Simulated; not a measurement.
# EuN: what the fields show

The calculation's input:

```
crystal:
  lattice:
    - [0.0, 2.7209375116, 2.7209375116]
    - [2.7209375116, 0.0, 2.7209375116]
    - [2.7209375116, 2.7209375116, 0.0]
  atoms:
    - { symbol: Eu, position: [0.0, 0.0, 0.0], spin: 7.0 }
    - { symbol: "N", position: [0.25, 0.25, 0.25] }
magnetization:
  spin_polarized: true
kpoints:
  mp_grid: { grid: [12, 12, 12] }
scf:
  occupations: { method: fermi_dirac, width: 0.08 }
hamiltonian:
  xc: pbe
  pseudopotentials: { kind: paw }
output:
  forces: true
  stress: true
  eigenvalues: true
  efg: { contact_densities: true }
  write_density: true
  write_potential: true
  elf: true
  volumetric_format: npy
```

Run with:

```sh
dft run input.yaml --threads 1 --pin off --max-ram 3072MiB --backend cpu --events-out ev --progress --plain --runs-dir out
```

Below, planes, directions and counts refer to the conventional cell (a = 5.44 Å, b = 5.44 Å, c = 5.44 Å, α = 90.00°, β = 90.00°, γ = 90.00°).

Space group F-43m; computed pressure about −2 GPa in this cell; no Hubbard U on the f states and no spin–orbit coupling; spin-polarised.

Level of theory: DFT, PBE, PAW with the program's default frozen-core files, scalar-relativistic.

The density is the valence pseudo-density of a PAW calculation; it isn't the true density close to the nuclei.

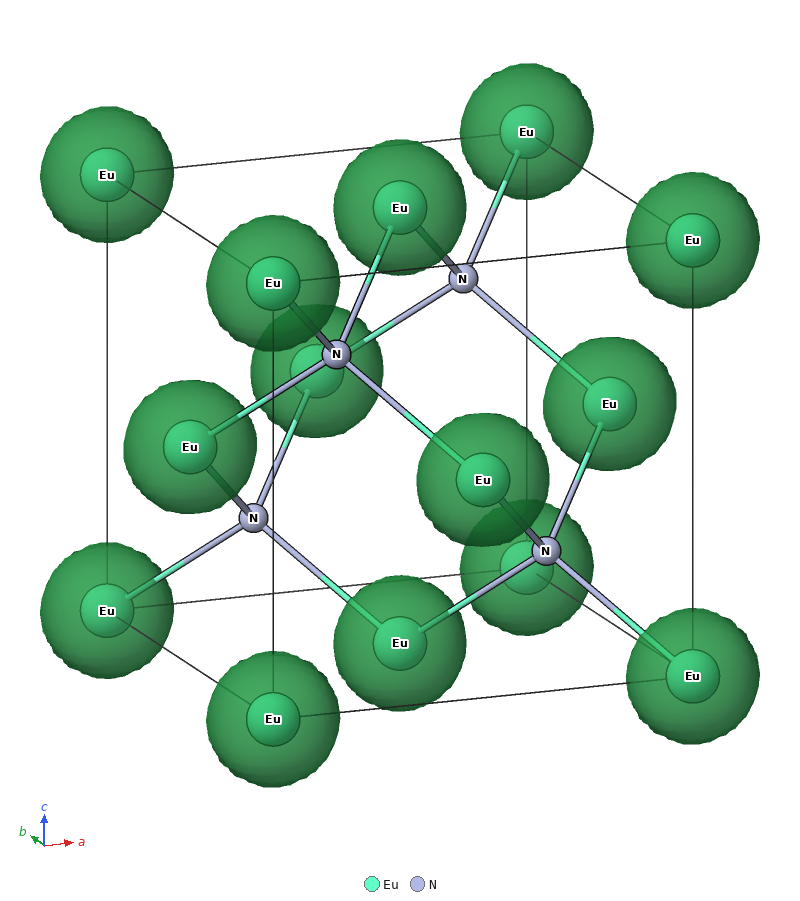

Figure 1. Isosurfaces of the spin density (up minus down) at +0.4 (green) and −0.4 e/Å³ (red), seen slightly off an axis. Sticks mark near contacts.

Which atoms carry the moments, and with what signs?

Answer. The spin density sits on Eu: +6.1 μB (×4) in one cell of 8 atoms, with smaller moments on N (up to −0.39 μB): parallel moments, as they must be, since the calculation's own cell holds one magnetic site. The cell of the calculation (2 atoms) carries 6.0 μB of net spin moment. Only one sign reaches the isovalue.

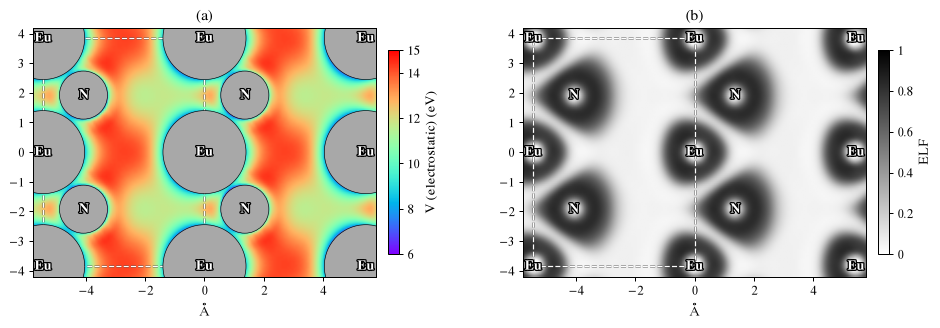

Figure 2. (a) electrostatic potential energy of an electron; (b) electron localisation function on the (011) plane of the conventional cell. Grey discs cover the atomic cores in the potential map.

Read the bonding off the picture.

Answer. The plane passes through Eu and N nuclei.
Eu–N (2.36 Å): the ELF peaks at about 0.80 in the valence shell of N, 0.6 Å from its nucleus, and drops to about 0.20 between the two atoms; no shared electron pair shows on this line.
The features right at Eu lie inside the PAW spheres, where the map follows smoothed inner orbitals and isn't to be read closely.
Outside the cores the potential energy rises away from the atoms and is highest about 1.3 Å from the nearest atoms; its zero is arbitrary.

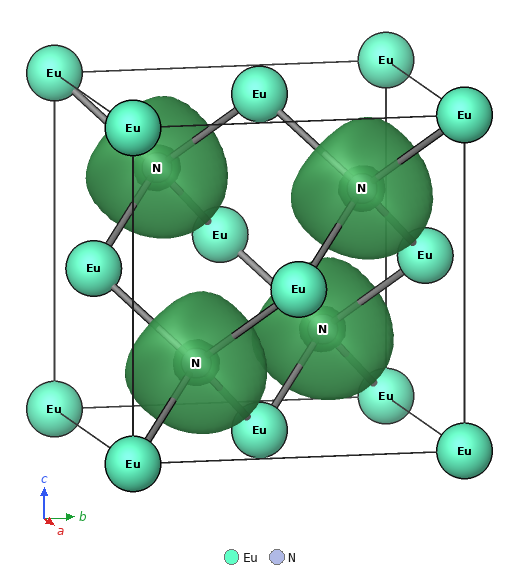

Figure 3. Isosurface of the electron localisation function at 0.6 (green), seen slightly off an axis. Core shells and regions of very low density are left out. Sticks mark near contacts.

Describe the localisation domains.

Answer. At this value the surface marks out four regions wrapped around N (the valence shell of each), counted in one cell of 8 atoms. Any copies at cell faces, edges or corners count once.

Does the calculation make it a metal, or give it a gap?

Answer. It has no gap at the Fermi level in this calculation; for some compounds with open d or f shells that is a failure of the functional, or of the magnetic order tried, and not a property.

Timing: the run behind this (2 atoms in its input) took 16 s on one thread (processor not recorded). The program was a development build.
